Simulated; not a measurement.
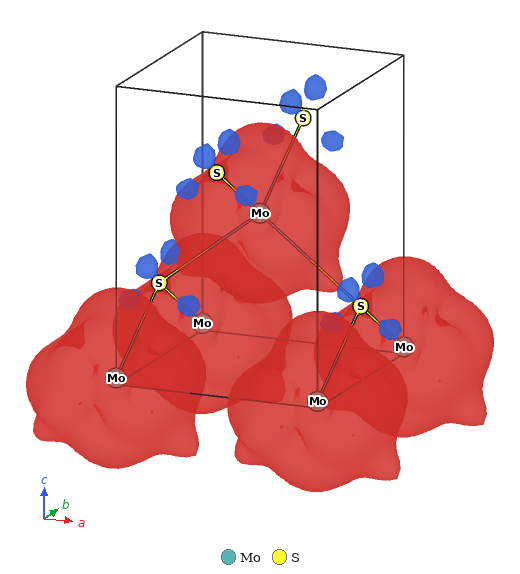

MoS. Isosurfaces of the spin density at +0.02 (red) and −0.02 e/Å³ (blue), seen slightly off an axis. Sticks mark near contacts.

Space group Imm2; started from the zincblende prototype, which need not be the ambient phase; changed on purpose from its base cell (atom 1 (Mo) moved 0.12 A along y); not relaxed (largest force 1.6 eV/Å); spin-polarised.

The calculation used DFT r2SCAN, scalar-relativistic, plane waves, PAW.

The density is the valence pseudo-density of a PAW calculation; it isn't the true density close to the nuclei.

Q: Which atoms carry the moments, and with what signs?

A: The largest spin moments sit on Mo: +0.7 μB (×2) in one cell of 4 atoms: parallel main moments, as they must be, since the calculation's own cell holds one magnetic site. The cell of the calculation (2 atoms) carries 1.1 μB of net spin moment.

The r2SCAN single point behind this (2 atoms in its input) needed 52 s on 2 threads of Arm Neoverse V2, with a peak memory of 0.79 GiB. The host was shared with other jobs. The program was a development build.
